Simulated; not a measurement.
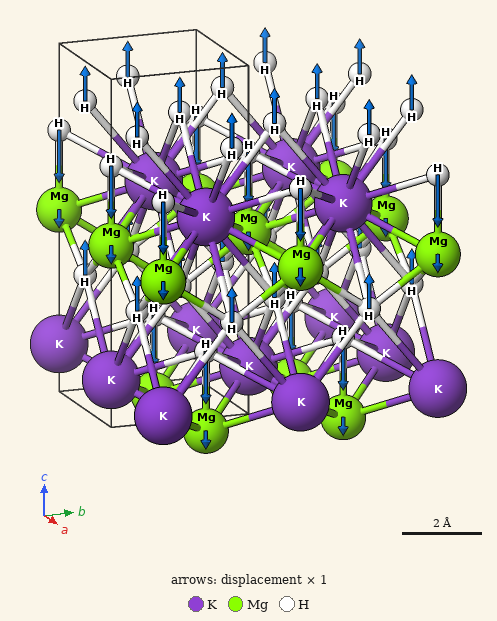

This is a relaxation of a crystal of KMgH$_{3}$ (built on the CeGa3Cu type) (coarse preliminary run). The starting structure is drawn; blue arrows show the displacements (the part carried along by the change of the cell is left out), at their true length.

Style: ball-and-stick. Shown: the conventional cell (2 times the calculation's cell), repeated 2 × 2 × 1 with one cell outlined, slightly off an axis. Lengths and directions refer to the drawn axes.

Case: CeGa3Cu type (I4mm, No. 107).

The calculation used an electronic-structure code, DFT PBE, scalar-relativistic, plane waves, PAW. Set-up: plane-wave cutoff 420 eV; k-point mesh 6 × 6 × 6; occupations gaussian; smearing width 0.1 eV; no spin polarisation; cell and atoms relaxed; force threshold 0.04 eV/Å; at most 70 steps.

Question: Atoms of which element are displaced furthest, and by how much?

Answer: Hydrogen: up to 1.41 Å, against 0.51 Å for magnesium.

Question: What happened in the run?

Answer: After 15 accepted moves (18 points after the start) the energy has fallen by 2.728 eV per cell of the calculation. Largest force component: 2.6 eV/Å at the start, 0.0058 eV/Å at the end. Pressure: 1.72 GPa at the start and 0.01 GPa at the end. The line search rejected the trial step at point 14 of the run, counted from 0. At 2 points the geometry stayed and the basis and grid were re-selected for the new cell (energy shift of 32.7 meV per cell of the calculation at most each time). An H atom moves most relative to the cell: 1.41 Å along −c. Largest moves by element: H 1.41 Å, Mg 0.51 Å, K 0.02 Å. Cell: a = b 3.743 → 3.876 Å (+3.5 %), c 9.195 → 12.297 Å (+33.7 %). Volume +43.4 %. Some distances before and after: H–K 2.959 → 4.433 Å, K–Mg 2.848 → 3.356 Å, H–Mg 2.252 → 1.951 Å, H–Mg 2.099 → 1.905 Å. Among the angles between lasting bonds that change: H–K–H 136.8° → 178.6°, K–H–K 136.8° → 178.6°, K–H–Mg 68.4° → 90.7°. The space group stays I4mm (No. 107). Cost: 120 s on 1 thread of Arm Neoverse N1, on a shared host, peak memory 0.36 GiB.
